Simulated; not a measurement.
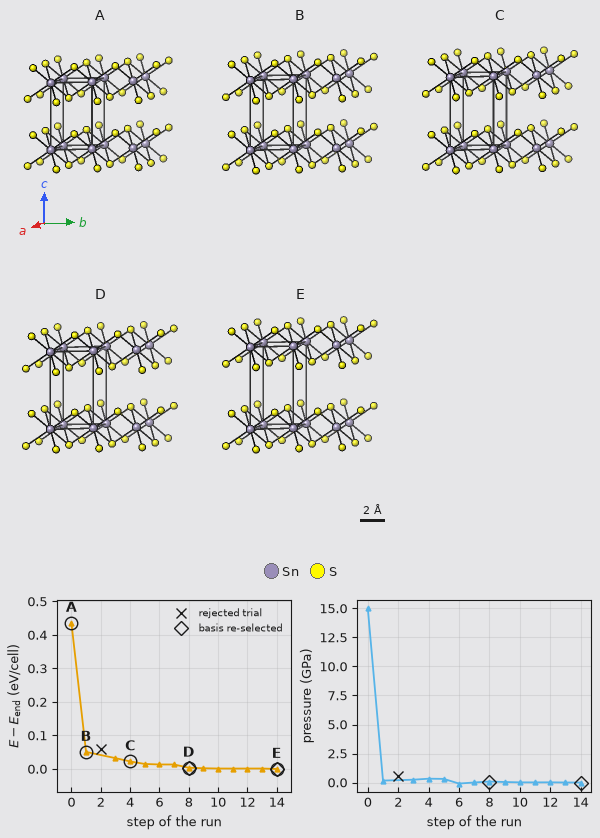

Frames of a relaxation of solid SnS$_{2}$ (a generated structure, set up in P-3m1), marked on the history of the run. A ball-and-stick model of the cell of the calculation, repeated 1 × 2 × 1 with one cell outlined, seen slightly off an axis.

Case: cell and atoms relaxed from a first guess.

All numbers below come from an electronic-structure code, DFT, PBE, PAW with the program's default frozen-core files, scalar-relativistic. (plane-wave cutoff 420 eV; k-point mesh 12 × 12 × 7; occupations fermi dirac; smearing width 0.05 eV; no spin polarisation; cell and atoms relaxed; force threshold 0.005 eV/Å; at most 80 steps)

**What happens along the run?**

The largest moves relative to the cell, 0.25 Å, are those of S atoms. Sn stays in place. Cell: a = b 3.534 → 3.702 Å (+4.8 %), c 5.655 → 6.925 Å (+22.5 %). Volume +34.4 %. Among the contacts that change: S–Sn 2.482 → 2.599 Å. The space group stays P-3m1 (No. 164). Over 11 accepted moves (14 points after the start) the energy falls by 0.436 eV per cell of the calculation. The largest force component goes from 1.4 to 0.0024 eV/Å. The pressure goes from 15.02 to 0.00 GPa. The line search rejected the trial step at point 2 of the run, counted from 0. The SCF was repeated twice at an unchanged geometry on a basis and grid sized afresh for the cell, which shifted the energy by 9.7 meV per cell of the calculation at most. Energy changes below include the shifts from bases selected anew. From step 0 to 1: S atoms move most (0.02 Å), volume +14.6 %, energy −0.385 eV per cell of the calculation. From step 1 to 4: S atoms move most (0.09 Å), volume +4.9 %, energy −28.3 meV per cell of the calculation. From step 4 to 8: S atoms move most (0.08 Å), volume +5.4 %, energy −18.9 meV per cell of the calculation. From step 8 to 14: S atoms move most (0.09 Å), volume +6.1 %, energy −3.6 meV per cell of the calculation.

```json
{"step": "0", "E − E(0), meV/atom": "0.00", "largest force component, eV/Å": "1.3951", "pressure, GPa": "15.02", "volume, Å³/atom": "20.393", "note": ""}
{"step": "1", "E − E(0), meV/atom": "-128.42", "largest force component, eV/Å": "0.2356", "pressure, GPa": "0.17", "volume, Å³/atom": "23.371", "note": ""}
{"step": "2", "E − E(0), meV/atom": "-125.24", "largest force component, eV/Å": "0.4608", "pressure, GPa": "0.60", "volume, Å³/atom": "25.224", "note": "rejected"}
{"step": "3", "E − E(0), meV/atom": "-134.59", "largest force component, eV/Å": "0.0410", "pressure, GPa": "0.24", "volume, Å³/atom": "23.998", "note": ""}
{"step": "4", "E − E(0), meV/atom": "-137.85", "largest force component, eV/Å": "0.0314", "pressure, GPa": "0.33", "volume, Å³/atom": "24.513", "note": ""}
{"step": "5", "E − E(0), meV/atom": "-140.39", "largest force component, eV/Å": "0.0522", "pressure, GPa": "0.31", "volume, Å³/atom": "25.235", "note": ""}
{"step": "6", "E − E(0), meV/atom": "-140.90", "largest force component, eV/Å": "0.0162", "pressure, GPa": "-0.09", "volume, Å³/atom": "25.855", "note": ""}
{"step": "7", "E − E(0), meV/atom": "-140.92", "largest force component, eV/Å": "0.0008", "pressure, GPa": "0.01", "volume, Å³/atom": "25.830", "note": ""}
{"step": "8", "E − E(0), meV/atom": "-144.17", "largest force component, eV/Å": "0.0053", "pressure, GPa": "0.08", "volume, Å³/atom": "25.830", "note": "same geometry, new basis"}
{"step": "9", "E − E(0), meV/atom": "-144.66", "largest force component, eV/Å": "0.0012", "pressure, GPa": "0.05", "volume, Å³/atom": "26.265", "note": ""}
{"step": "10", "E − E(0), meV/atom": "-144.93", "largest force component, eV/Å": "0.0034", "pressure, GPa": "0.02", "volume, Å³/atom": "26.759", "note": ""}
{"step": "11", "E − E(0), meV/atom": "-144.97", "largest force component, eV/Å": "0.0020", "pressure, GPa": "0.01", "volume, Å³/atom": "26.970", "note": ""}
{"step": "12", "E − E(0), meV/atom": "-144.94", "largest force component, eV/Å": "0.0049", "pressure, GPa": "0.02", "volume, Å³/atom": "27.346", "note": ""}
{"step": "13", "E − E(0), meV/atom": "-144.93", "largest force component, eV/Å": "0.0015", "pressure, GPa": "0.00", "volume, Å³/atom": "27.403", "note": ""}
{"step": "14", "E − E(0), meV/atom": "-145.36", "largest force component, eV/Å": "0.0024", "pressure, GPa": "0.00", "volume, Å³/atom": "27.403", "note": "same geometry, new basis"}
```

Timing: the run behind this (3 atoms in its input) took 1.8 min of wall time on one thread of Arm Neoverse V1, with a peak memory of 0.43 GiB. Command: `dft run input.yaml --threads 1 --pin off --max-ram 3072MiB --backend cpu --events-out ev --progress --plain --runs-dir out`. The host was shared, so the time is rough. The program was a development build.
